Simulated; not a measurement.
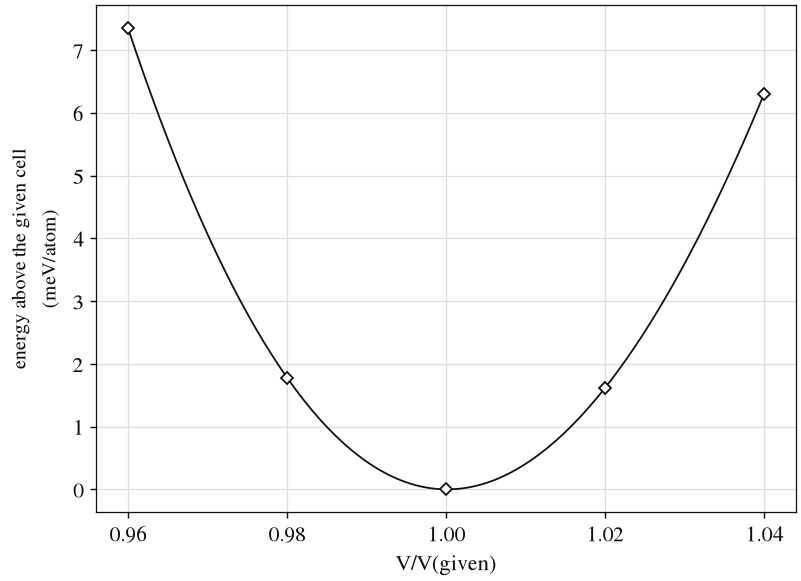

The figure shows the energy above the given cell against V/V(given) for YbSe, space group Fm-3m (No. 225) (cell built by us, not taken from a database).

Starting cell:
```cif
data_structure
_symmetry_space_group_name_H-M 'P 1'
_symmetry_Int_Tables_number 1
_cell_length_a 4.0690
_cell_length_b 4.0690
_cell_length_c 4.0690
_cell_angle_alpha 60.000
_cell_angle_beta 60.000
_cell_angle_gamma 60.000
_cell_volume 47.64
loop_
_atom_site_label
_atom_site_type_symbol
_atom_site_fract_x
_atom_site_fract_y
_atom_site_fract_z
_atom_site_occupancy
Yb1 Yb 0.50000 0.50000 0.50000 1
Se1 Se 0.00000 0.00000 0.00000 1
```

Calculation: plane-wave density functional theory, PAW datasets, Gaussian smearing 0.05 eV: equation of state, the given zero-pressure cell scaled in volume with shape and atoms relaxed (as far as symmetry leaves them free). Level: PBE with D3(BJ), no spin polarisation. The state reached is without moments.

- exact exchange fraction: 0
- fraction rule: fixed
- exchange screening: 0 1/Å
- wave cutoff: 420 eV
- k mesh: 8×8×8

V(given) is 23.82 Å³/atom.

From this curve and the settings, what does the calculation give for the pressure at the same points?

The pressure falls from 2.56 GPa at V/V(given) 0.96 to −2.05 GPa at 1.04, and changes sign near 1.00.

```
V/V(given)  pressure (GPa)
      0.96            2.56
      0.98            1.22
      1.00            0.01
      1.02           -1.08
      1.04           -2.05
```

Caveats: no spin-orbit coupling, which matters for these elements.

Time and hardware: 5 of the runs behind this (inputs of 2 atoms) took 0.74 to 0.85 s of wall time each (median 0.83 s), on 4 threads of Arm Neoverse V1. Launch command: `dft run input.yaml --threads 4 --pin off --max-ram 6144MiB --backend cpu --events-out ev --progress --plain --runs-dir out`. The hosts were shared, so the times are rough. The program was a development build.
